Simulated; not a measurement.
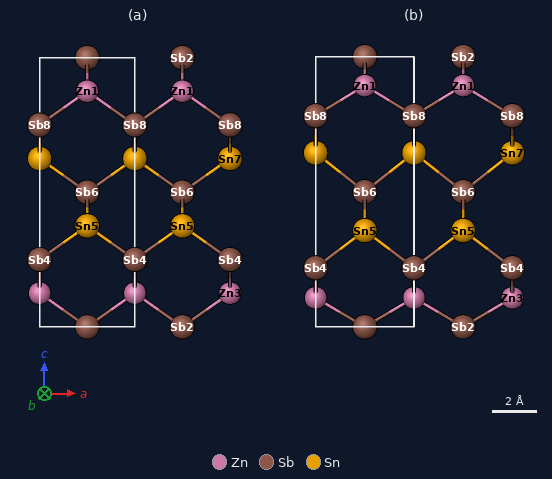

The structure of a crystal of ZnSnSb2 (a generated structure, set up in P-4m2) before (left) and after (right) a relaxation, at one scale.

A ball-and-stick model of the cell of the calculation, repeated 2 × 1 × 1 with one cell outlined, seen along the b axis.

Computed with DFT, PBEsol, plane waves, PAW. Settings: plane-wave cutoff 420 eV; k-point mesh 6 × 6 × 2; occupations fermi dirac; smearing width 0.03 eV; no spin polarisation; cell and atoms relaxed; force threshold 0.01 eV/Å; at most 120 steps.

What changed between the two?

Answer. The largest moves relative to the cell, 0.39 Å, are those of Sb4 and Sb8. Sb8 goes along +c. Largest moves by element: Sb 0.39 Å, Sn 0.23 Å, Zn 0.22 Å. The drawn cell changes as follows: a = b 4.365 → 4.511 Å (+3.3 %), c 12.346 → 12.390 Å (+0.4 %); the volume changes by +7.2 %. Near-neighbour distances that change, for instance: Sb6–Sn7 2.673 → 2.873 Å, Sb4–Sn5 2.673 → 2.829 Å, Sb2–Zn3 2.673 → 2.618 Å, Zn1–Sb8 2.673 → 2.643 Å. Bond angles that change, for instance: Sb2–Zn1–Sb2 109.5° → 119.0°, Zn1–Sb2–Zn1 109.5° → 119.0°, Zn1–Sb8–Zn1 109.5° → 117.1°. The space group stays P-4m2 (No. 115). After 5 accepted moves (6 points after the start) the energy has fallen by 125 meV per atom. Largest force component: 1.7 eV/Å at the start, 0.00076 eV/Å at the end. Pressure: 5.30 GPa at the start and −0.01 GPa at the end. The SCF was repeated once at an unchanged geometry on a basis and grid sized afresh for the cell, which shifted the energy by 0.5 meV per atom at most. Cost: 89 s on 4 threads of Intel(R) Xeon(R) Processor @ 2.50GHz (Skylake/Cascade Lake), on a shared host, peak memory 0.82 GiB.
